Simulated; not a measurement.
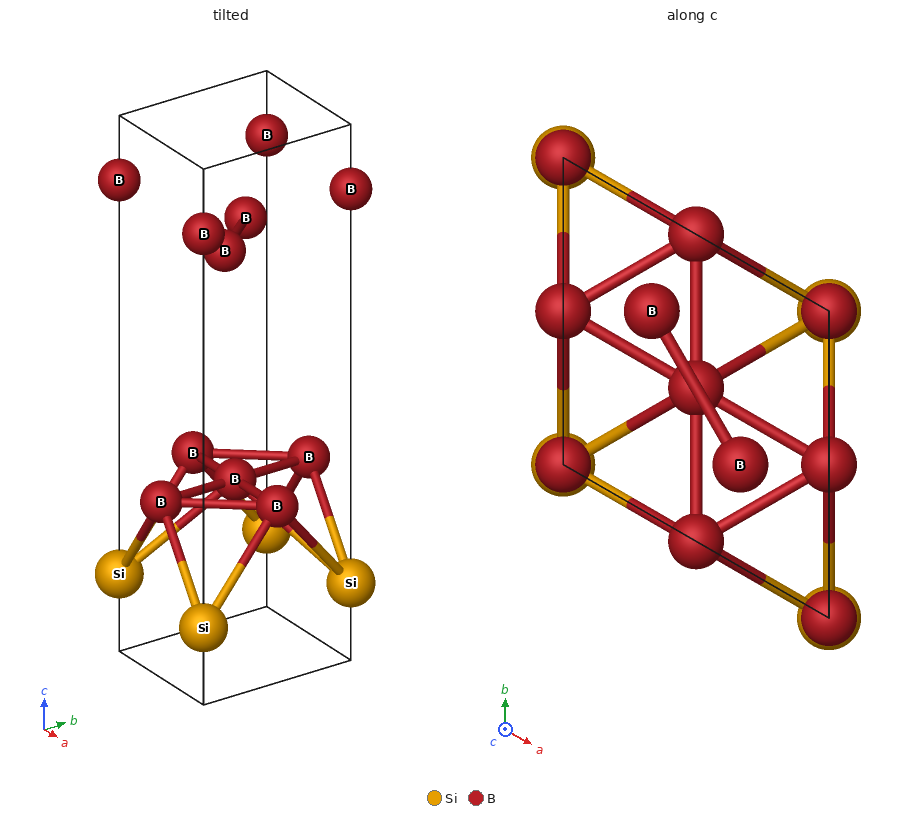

Ball-and-stick drawing of the structure, looking slightly off an axis and along the c axis. The lines enclose the conventional unit cell; boundary atoms appear with their images. Cell: a = 3.23 Å, b = 3.23 Å, c = 7.62 Å, α = 90.00°, β = 90.00°, γ = 120.00°.

The structure comes from a random cell made by a generator, so it need not be a real form of the compound. Earlier steps of the study may have refined or changed the cell and positions. It went into a calculation with the program.

### Characterise what is shown.

The solid is SiB₆. Space group: P6mm (No. 183). Lattice: primitive hexagonal. Atoms per cell: 7 (1 Si, 6 B).

Method used: DFT PBE, scalar-relativistic, plane waves, PAW. It ran with plane waves to 420 eV, k-points on a 12×12×6 grid, Gaussian smearing of 0.1 eV, no spin polarisation.

### Classify it as metallic or gapped, with the value.

No gap: in this calculation bands cross the Fermi level.

### State the Bader charges by element.

Si +1.65 e; B -0.40 to -0.11 e.

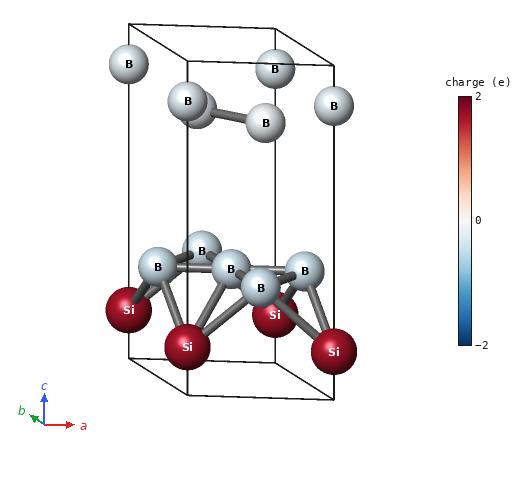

The atoms coloured by those charges. The run's cell of 7 atoms is drawn.

### Does this geometry sit at a stationary point of the energy?

Yes. All forces vanish to within 0.01 eV/Å. The pressure is 0.0 GPa, close to zero.

The PBE single point behind this (7 atoms in its input) took 1.9 min of wall time on one thread of Arm Neoverse V1, with a peak memory of 0.42 GiB. Command: `dft run input.yaml --threads 1 --pin off --max-ram 2560MiB --backend cpu --events-out ev --progress --plain --runs-dir out`. The host was shared with other jobs. The program was a development build.
